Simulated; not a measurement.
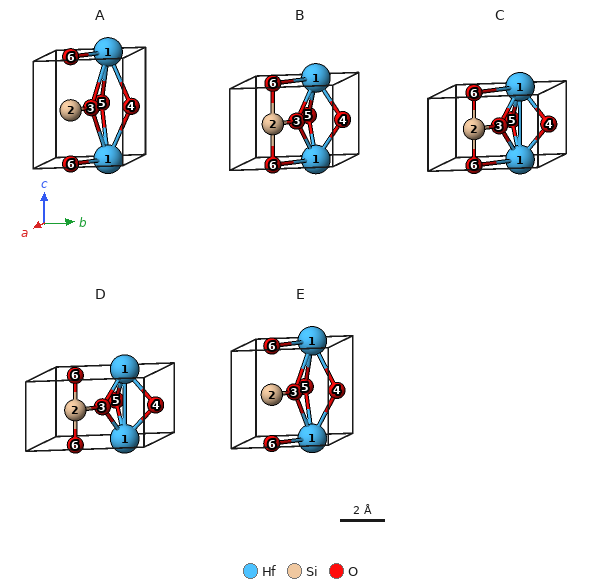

5 geometries from one relaxation of solid HfSiO4 (a generated structure, set up in P-6m2) (coarse preliminary run), in shuffled order. A ball-and-stick model of the cell of the calculation, seen slightly off an axis.

The calculation used an electronic-structure code, DFT PBE, scalar-relativistic, plane waves, PAW. Settings: plane-wave cutoff 420 eV; k-point mesh 6 × 6 × 4; occupations gaussian; smearing width 0.1 eV; no spin polarisation; cell and atoms relaxed; force threshold 0.04 eV/Å; at most 70 steps.

Q: Put them in the order of the run, from the start to the converged end.

A: A, E, B, C, D. They are steps 0, 2, 5, 7, 17, at +16.534 eV per cell of the calculation, +9.023 eV per cell of the calculation, +3.278 eV per cell of the calculation, +1.721 eV per cell of the calculation relative to the last. The largest moves relative to the cell, 0.014 Å, are those of O3, O4 and O5. O5 goes along [−2 −1 0]. Hf and Si stay in place. The volume changes by +12.8 %, with a = b 4.243 → 5.596 Å (+31.9 %), c 4.930 → 3.196 Å (−35.2 %). Among the contacts that change: Hf1–Hf1 4.930 → 3.196 Å, Si2–O6 2.465 → 1.598 Å, Hf1–O6 2.450 → 3.231 Å, Hf1–O3 2.697 → 2.163 Å. New bonds form: Si2–O6 (2.47 → 1.60 Å). Bonds break: Hf1–O6 (2.45 → 3.23 Å). Bond angles that change, for instance: O3–Hf1–O3 132.1° → 95.3°, Hf1–O3–Hf1 132.1° → 95.3°, Hf1–O3–Si2 113.9° → 132.3°. The space group stays P-6m2 (No. 187). Over 14 accepted moves (17 points after the start) the energy falls by 16.534 eV per cell of the calculation. The largest force component goes from 12 to 0.0033 eV/Å. Pressure: 54.46 GPa at the start and 0.13 GPa at the end. The SCF was repeated 3 times at an unchanged geometry on a basis and grid sized afresh for the cell, which shifted the energy by 1.062 eV per cell of the calculation at most. The run took 2.2 min on 1 thread of Intel(R) Xeon(R) Processor @ 2.70GHz, with other jobs on the host, peak memory 0.41 GiB.
